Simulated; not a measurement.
Single-point calculation, with input and output: Ba$_{64}$O$_{64}$ (part 1 of 2)

System: Ba$_{64}$O$_{64}$ (Fm-3m, 128 atoms in the cell).
Method: DFT, PBEsol, PAW, plane waves.

The structure was built on a prototype by a generator.

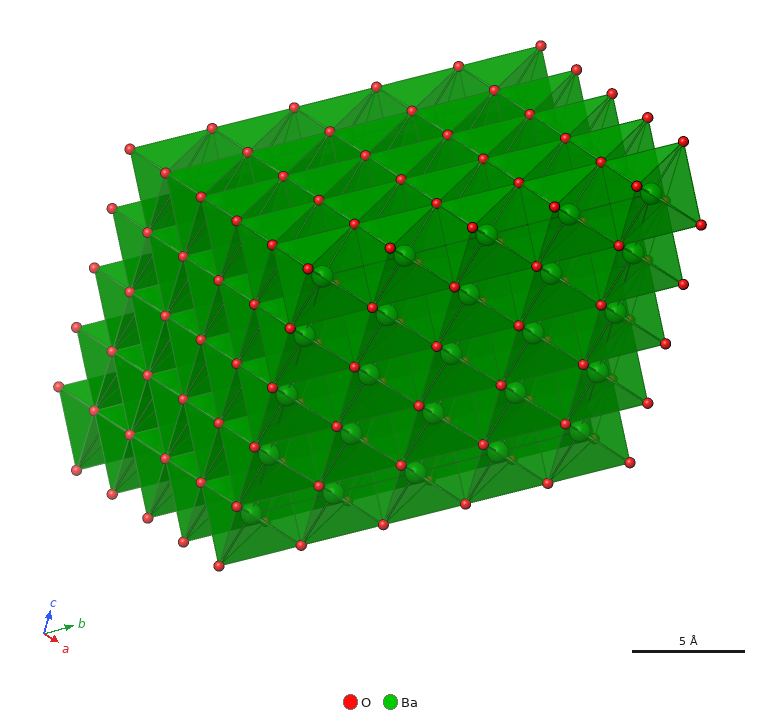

**Figure 1.** The structure as given in the input (polyhedral view of the cell of the calculation, seen slightly off an axis; polyhedra are completed across the faces of the cell).

Summary:

```tsv
quantity	value
outcome	converged
space group (tolerance 0.01 Å)	Fm-3m (225)
electrons treated	1024
free energy	−411269.4630 eV
Fermi energy	9.707 eV
pressure	−0.01 GPa
largest force (length of the vector)	under 0.001 eV/Å
hardware	1 × NVIDIA GB300 Max-Q, 8 threads of Arm Neoverse-V2, 125 GiB of memory available, shared host
wall time	7.6 s (CPU time 23 s)
peak memory	3 GiB
```

The k-point mesh may be coarse for a cell of this size, so the results may not be converged.

The input:
```yaml
crystal:
  lattice:
    - [0.000000, 10.980756, 10.980756]
    - [10.980756, 0.000000, 10.980756]
    - [10.980756, 10.980756, 0.000000]
  atoms:
    - { symbol: O, position: [0.375000, 0.125000, 0.125000] }
    - { symbol: O, position: [0.875000, 0.125000, 0.125000] }
    - { symbol: O, position: [0.125000, 0.375000, 0.375000] }
    - { symbol: O, position: [0.375000, 0.625000, 0.125000] }
    - { symbol: O, position: [0.375000, 0.125000, 0.625000] }
    - { symbol: O, position: [0.625000, 0.375000, 0.375000] }
    - { symbol: O, position: [0.875000, 0.625000, 0.125000] }
    - { symbol: O, position: [0.875000, 0.125000, 0.625000] }
    - { symbol: O, position: [0.125000, 0.875000, 0.375000] }
    - { symbol: O, position: [0.125000, 0.375000, 0.875000] }
    - { symbol: O, position: [0.375000, 0.625000, 0.625000] }
    - { symbol: O, position: [0.625000, 0.875000, 0.375000] }
    - { symbol: O, position: [0.625000, 0.375000, 0.875000] }
    - { symbol: O, position: [0.875000, 0.625000, 0.625000] }
    - { symbol: O, position: [0.125000, 0.875000, 0.875000] }
    - { symbol: O, position: [0.625000, 0.875000, 0.875000] }
    - { symbol: O, position: [0.125000, 0.375000, 0.125000] }
    - { symbol: O, position: [0.375000, 0.125000, 0.375000] }
    - { symbol: O, position: [0.625000, 0.375000, 0.125000] }
    - { symbol: O, position: [0.875000, 0.125000, 0.375000] }
    - { symbol: O, position: [0.125000, 0.875000, 0.125000] }
    - { symbol: O, position: [0.125000, 0.375000, 0.625000] }
    - { symbol: O, position: [0.375000, 0.625000, 0.375000] }
    - { symbol: O, position: [0.625000, 0.875000, 0.125000] }
    - { symbol: O, position: [0.375000, 0.125000, 0.875000] }
    - { symbol: O, position: [0.625000, 0.375000, 0.625000] }
    - { symbol: O, position: [0.875000, 0.625000, 0.375000] }
    - { symbol: O, position: [0.875000, 0.125000, 0.875000] }
    - { symbol: O, position: [0.125000, 0.875000, 0.625000] }
    - { symbol: O, position: [0.375000, 0.625000, 0.875000] }
    - { symbol: O, position: [0.625000, 0.875000, 0.625000] }
    - { symbol: O, position: [0.875000, 0.625000, 0.875000] }
    - { symbol: O, position: [0.125000, 0.125000, 0.375000] }
    - { symbol: O, position: [0.375000, 0.375000, 0.125000] }
    - { symbol: O, position: [0.625000, 0.125000, 0.375000] }
    - { symbol: O, position: [0.875000, 0.375000, 0.125000] }
    - { symbol: O, position: [0.125000, 0.625000, 0.375000] }
    - { symbol: O, position: [0.375000, 0.875000, 0.125000] }
    - { symbol: O, position: [0.125000, 0.125000, 0.875000] }
    - { symbol: O, position: [0.375000, 0.375000, 0.625000] }
    - { symbol: O, position: [0.625000, 0.625000, 0.375000] }
    - { symbol: O, position: [0.875000, 0.875000, 0.125000] }
    - { symbol: O, position: [0.625000, 0.125000, 0.875000] }
    - { symbol: O, position: [0.875000, 0.375000, 0.625000] }
    - { symbol: O, position: [0.125000, 0.625000, 0.875000] }
    - { symbol: O, position: [0.375000, 0.875000, 0.625000] }
    - { symbol: O, position: [0.625000, 0.625000, 0.875000] }
    - { symbol: O, position: [0.875000, 0.875000, 0.625000] }
    - { symbol: O, position: [0.125000, 0.125000, 0.125000] }
    - { symbol: O, position: [0.625000, 0.125000, 0.125000] }
    - { symbol: O, position: [0.125000, 0.625000, 0.125000] }
    - { symbol: O, position: [0.125000, 0.125000, 0.625000] }
    - { symbol: O, position: [0.375000, 0.375000, 0.375000] }
    - { symbol: O, position: [0.625000, 0.625000, 0.125000] }
    - { symbol: O, position: [0.625000, 0.125000, 0.625000] }
    - { symbol: O, position: [0.875000, 0.375000, 0.375000] }
    - { symbol: O, position: [0.125000, 0.625000, 0.625000] }
    - { symbol: O, position: [0.375000, 0.875000, 0.375000] }
    - { symbol: O, position: [0.375000, 0.375000, 0.875000] }
    - { symbol: O, position: [0.625000, 0.625000, 0.625000] }
    - { symbol: O, position: [0.875000, 0.875000, 0.375000] }
    - { symbol: O, position: [0.875000, 0.375000, 0.875000] }
    - { symbol: O, position: [0.375000, 0.875000, 0.875000] }
    - { symbol: O, position: [0.875000, 0.875000, 0.875000] }
    - { symbol: Ba, position: [0.000000, 0.000000, 0.000000] }
    - { symbol: Ba, position: [0.500000, 0.000000, 0.000000] }
    - { symbol: Ba, position: [0.000000, 0.500000, 0.000000] }
    - { symbol: Ba, position: [0.000000, 0.000000, 0.500000] }
    - { symbol: Ba, position: [0.250000, 0.250000, 0.250000] }
    - { symbol: Ba, position: [0.500000, 0.500000, 0.000000] }
    - { symbol: Ba, position: [0.500000, 0.000000, 0.500000] }
    - { symbol: Ba, position: [0.750000, 0.250000, 0.250000] }
    - { symbol: Ba, position: [0.000000, 0.500000, 0.500000] }
    - { symbol: Ba, position: [0.250000, 0.750000, 0.250000] }
    - { symbol: Ba, position: [0.250000, 0.250000, 0.750000] }
    - { symbol: Ba, position: [0.500000, 0.500000, 0.500000] }
    - { symbol: Ba, position: [0.750000, 0.750000, 0.250000] }
    - { symbol: Ba, position: [0.750000, 0.250000, 0.750000] }
    - { symbol: Ba, position: [0.250000, 0.750000, 0.750000] }
    - { symbol: Ba, position: [0.750000, 0.750000, 0.750000] }
    - { symbol: Ba, position: [0.000000, 0.000000, 0.250000] }
    - { symbol: Ba, position: [0.250000, 0.250000, 0.000000] }
    - { symbol: Ba, position: [0.500000, 0.000000, 0.250000] }
    - { symbol: Ba, position: [0.750000, 0.250000, 0.000000] }
    - { symbol: Ba, position: [0.000000, 0.500000, 0.250000] }
    - { symbol: Ba, position: [0.250000, 0.750000, 0.000000] }
    - { symbol: Ba, position: [0.000000, 0.000000, 0.750000] }
    - { symbol: Ba, position: [0.250000, 0.250000, 0.500000] }
    - { symbol: Ba, position: [0.500000, 0.500000, 0.250000] }
    - { symbol: Ba, position: [0.750000, 0.750000, 0.000000] }
    - { symbol: Ba, position: [0.500000, 0.000000, 0.750000] }
    - { symbol: Ba, position: [0.750000, 0.250000, 0.500000] }
    - { symbol: Ba, position: [0.000000, 0.500000, 0.750000] }
    - { symbol: Ba, position: [0.250000, 0.750000, 0.500000] }
    - { symbol: Ba, position: [0.500000, 0.500000, 0.750000] }
    - { symbol: Ba, position: [0.750000, 0.750000, 0.500000] }
    - { symbol: Ba, position: [0.000000, 0.250000, 0.000000] }
    - { symbol: Ba, position: [0.250000, 0.000000, 0.250000] }
    - { symbol: Ba, position: [0.500000, 0.250000, 0.000000] }
    - { symbol: Ba, position: [0.750000, 0.000000, 0.250000] }
    - { symbol: Ba, position: [0.000000, 0.750000, 0.000000] }
    - { symbol: Ba, position: [0.000000, 0.250000, 0.500000] }
    - { symbol: Ba, position: [0.250000, 0.500000, 0.250000] }
    - { symbol: Ba, position: [0.500000, 0.750000, 0.000000] }
    - { symbol: Ba, position: [0.250000, 0.000000, 0.750000] }
    - { symbol: Ba, position: [0.500000, 0.250000, 0.500000] }
    - { symbol: Ba, position: [0.750000, 0.500000, 0.250000] }
    - { symbol: Ba, position: [0.750000, 0.000000, 0.750000] }
    - { symbol: Ba, position: [0.000000, 0.750000, 0.500000] }
    - { symbol: Ba, position: [0.250000, 0.500000, 0.750000] }
    - { symbol: Ba, position: [0.500000, 0.750000, 0.500000] }
    - { symbol: Ba, position: [0.750000, 0.500000, 0.750000] }
    - { symbol: Ba, position: [0.250000, 0.000000, 0.000000] }
    - { symbol: Ba, position: [0.750000, 0.000000, 0.000000] }
    - { symbol: Ba, position: [0.000000, 0.250000, 0.250000] }
    - { symbol: Ba, position: [0.250000, 0.500000, 0.000000] }
    - { symbol: Ba, position: [0.250000, 0.000000, 0.500000] }
    - { symbol: Ba, position: [0.500000, 0.250000, 0.250000] }
    - { symbol: Ba, position: [0.750000, 0.500000, 0.000000] }
    - { symbol: Ba, position: [0.750000, 0.000000, 0.500000] }
    - { symbol: Ba, position: [0.000000, 0.750000, 0.250000] }
    - { symbol: Ba, position: [0.000000, 0.250000, 0.750000] }
    - { symbol: Ba, position: [0.250000, 0.500000, 0.500000] }
    - { symbol: Ba, position: [0.500000, 0.750000, 0.250000] }
    - { symbol: Ba, position: [0.500000, 0.250000, 0.750000] }
    - { symbol: Ba, position: [0.750000, 0.500000, 0.500000] }
    - { symbol: Ba, position: [0.000000, 0.750000, 0.750000] }
    - { symbol: Ba, position: [0.500000, 0.750000, 0.750000] }
kpoints:
  mp_grid: { grid: [1, 1, 1] }
hamiltonian:
  xc: pbesol
scf:
  occupations: { method: fermi_dirac, width: 0.01 }
output:
  forces: true
  eigenvalues: true
  stress: true
  populations: true
  eigenstates: { kpoints: [[0, 0, 0]], e_range: [-6.0, 6.0], localisation: true }
```

Command:
```bash
dft run in.yaml --threads 8 --pin off --max-ram 118750MiB --runs-dir r --events-out ev --progress --plain --backend cuda --devices 0,
```

What the program printed:
```
Pseudopotentials: kind: paw
Functional definition: PBEsol
  exchange = pbesol_x
  correlation = pbesol_c
Crystal: 128 atoms, lattice volume = 2648.053 Å³
Basis set: ecut = 420 eV, 51493 PW (Γ), exchange–correlation on 216×216×216 points (8 copies of the dense FFT grid, shifted against one another)
Bands: 640, of which v1, the nominal top of the filled ones, is band 512 counted from 1 (511 counted from 0)
Symmetry: 3072 space group operations
Space group: Fm-3m (ITA 225), of the structure as read, at distance tolerance 1.4e-4 Å
k-points: 1
Non-local potential: O, projectors of the file, l = 0: 2, l = 1: 2, l = 2: 1
Non-local potential: Ba, projectors of the file, l = 0: 3, l = 1: 2, l = 2: 2, l = 3: 2
PAW form: soft (Blöchl's): semilocal exchange-correlation on the pseudo side does not see the compensation charge
PAW frozen core: O, regenerated for the run's functional, and the local potential with it (the file was generated under x = pbe(κ = 0.804, μ = 0.2195149727645171), c = pbe(β = 0.06672455060314922))
PAW frozen core: Ba, regenerated for the run's functional, and the local potential with it (the file was generated under x = pbe(κ = 0.804, μ = 0.2195149727645171), c = pbe(β = 0.06672455060314922))
PAW one-centre angular grid: O, 110 points (default); XC on 64 Gauss nodes
PAW one-centre angular grid: Ba, 194 points (default); XC on 64 Gauss nodes
Initial density: superposition of atomic densities (neutral atoms: chi_scale 0, normalization atom), corrected by the library's trained network
Initial wavefunctions: pseudopotential atomic-orbital guess
Functional: x = pbesol(κ = 0.804, μ = 0.12345679012345678), c = pbesol(β = 0.046)
SCF iter   1: F=—  HF=-411270.529822 eV  |F-HF|=—  |Δ(HF+E_count)|=         —  Δρ=1.42e-2  dr2=5.32e0  ethr=1.77e-3  ⟨swp⟩=9.0  Hψ=3359  notcnv=0  defer=22
preconditioner: auto → Resta (q_TF=auto, 2.329 Å⁻¹)  ε∞=4.3  [insulator: Δε(μ)=1.611 eV  Ē_g=11.865 eV  σ=0.010 eV  W_gap=1.00  n_scr=536 (ndim 8)  ℏωp=21.6 eV  f_vac=0.000  D(μ)=0.00/eV (n_scr^D=0)  ε∞_Penn≈4.3]
SCF iter   2: F=—  HF=-411269.469822 eV  |F-HF|=—  |Δ(HF+E_count)|=    1.06e0  Δρ=1.89e-3  dr2=1.28e-1  ethr=5.20e-4  ⟨swp⟩=2.0  Hψ=918  notcnv=0  defer=118
SCF iter   3: F=—  HF=-411269.459206 eV  |F-HF|=—  |Δ(HF+E_count)|=   1.06e-2  Δρ=8.80e-4  dr2=1.57e-2  ethr=1.25e-5  ⟨swp⟩=2.0  Hψ=722  notcnv=0  defer=119
SCF iter   4: F=—  HF=-411269.460150 eV  |F-HF|=—  |Δ(HF+E_count)|=   9.44e-4  Δρ=1.24e-4  dr2=5.05e-4  ethr=1.53e-6  ⟨swp⟩=2.0  Hψ=988  notcnv=0  defer=119
SCF iter   5: F=—  HF=-411269.459747 eV  |F-HF|=—  |Δ(HF+E_count)|=   4.03e-4  Δρ=3.58e-5  dr2=3.49e-5  ethr=4.94e-8  ⟨swp⟩=2.0  Hψ=1033  notcnv=0  defer=119
SCF iter   6: F=—  HF=-411269.463012 eV  |F-HF|=—  |Δ(HF+E_count)|=   3.26e-3  Δρ=4.52e-6  dr2=5.66e-7  ethr=3.40e-9  ⟨swp⟩=2.0  Hψ=713  notcnv=0  defer=119
SCF iter   7: F=-411269.463013 eV  HF=-411269.463013 eV  |F-HF|=2.27e-9  |Δ(HF+E_count)|=   4.24e-7  Δρ=3.74e-7  dr2=2.92e-9  ethr=9.77e-12  ⟨swp⟩=17.0  Hψ=4844  notcnv=0
SCF 1 converged in 7 iterations: F = -411269.463013 eV  dr2 = 2.92e-9
  greatest PAW one-centre occupation: 0.955 electrons in one spin orbital (limit 2), on the Ba atom at site 127 (counted from 0), in its partial waves of l = 0
```

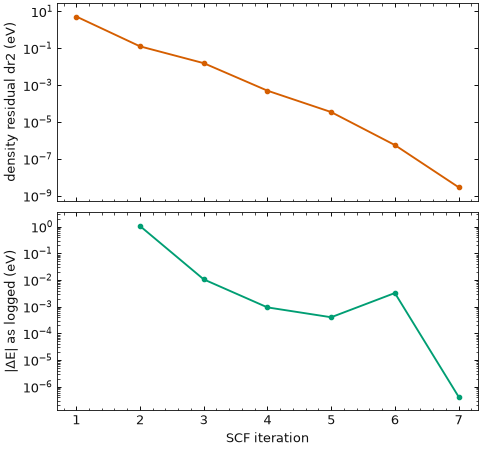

**Figure 2.** Convergence of the self-consistent field: density residual dr2 and size of the energy change against the SCF iteration. The residual falls at every step.

```
NSCF: frozen V_eff on 1 k-points
SCF converged after 7 iterations
Free energy (F): -411269.463013 eV
Harris-Foulkes:  -411269.463013 eV  (|F-HF|=2.27e-9)
Internal energy: -411269.463013 eV  (E = F + TS)
E sigma→0 (E₀):  -411269.463013 eV
Fermi energy:    9.707497 eV
--- Per-component energies (eV) ---
  E_band       = -736.867669
  E_kinetic    = 22061.866303
  E_local      = -35190.054463  (includes V_loc(G=0)·N_el)
  E_nonlocal   = 6829.665548
  E_hartree    = 12496.824793
  E_xc         = -15463.717526
  E_vxc        = -14821.517977  (∫ρ·V_xc dr)
  E_paw        = -338709.559310  (= ΣΔE_a)
  E_vpaw       = -4610.633628  (= ΣTr[D̂ρ^β])
  E_aug_tail   = 0.152872  (compensation charges beyond the density's cutoff)
  E_ewald      = -63306.591376
  E_core_change = 11.950147  (= ΣΔE_core)
  E_smearing   = -0.000000  (= −TS)
  E_closure    = -0.000000  (closes the sum)
  Σ components = -411269.463013   (vs F -411269.463013, Δ=0.00e0)
```
